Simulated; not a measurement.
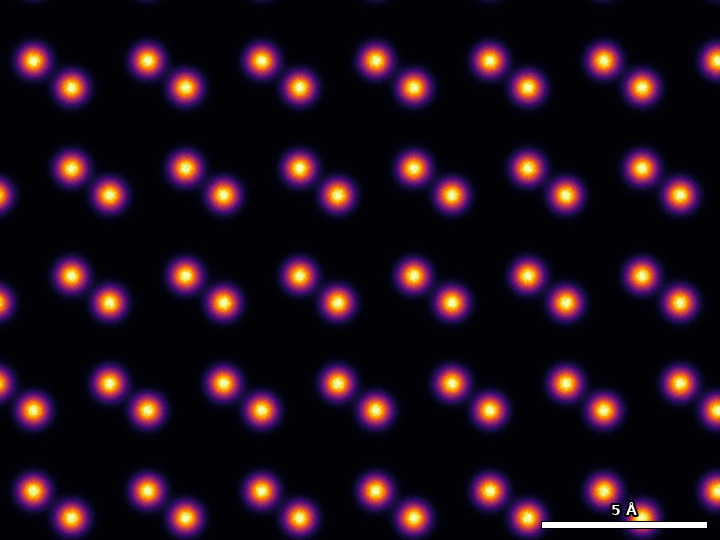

Dark-field STEM-like image of Pt (Fd-3m, No. 227) along [110]. Simulation: incoherent imaging, intensity Z^1.7 per atom, probe width 0.68 Å, thin sample. Shot noise was added.

One planar defect was built into the perfect crystal by geometry alone, without relaxation. Host structure: coordinates from a relaxation with DFT, PBEsol, plane waves (420 eV) with PAW, scalar-relativistic; the starting structure was generated, so it need not be a known form of this composition.

Find the planar defect and say what kind it is.

Answer. A planar fault (a stacking fault) runs horizontally about 7 Å below the top edge. The part above it is shifted along the boundary by 1/3 of the 3.49 Å repeat of the rows (1.2 Å to the right, the same as 2.3 Å to the left); both parts keep the same orientation.

Cost: the PBEsol relaxation behind this (2 atoms in its input) took 5.2 s (wall time) on 2 threads (processor not recorded). The program was a development build.
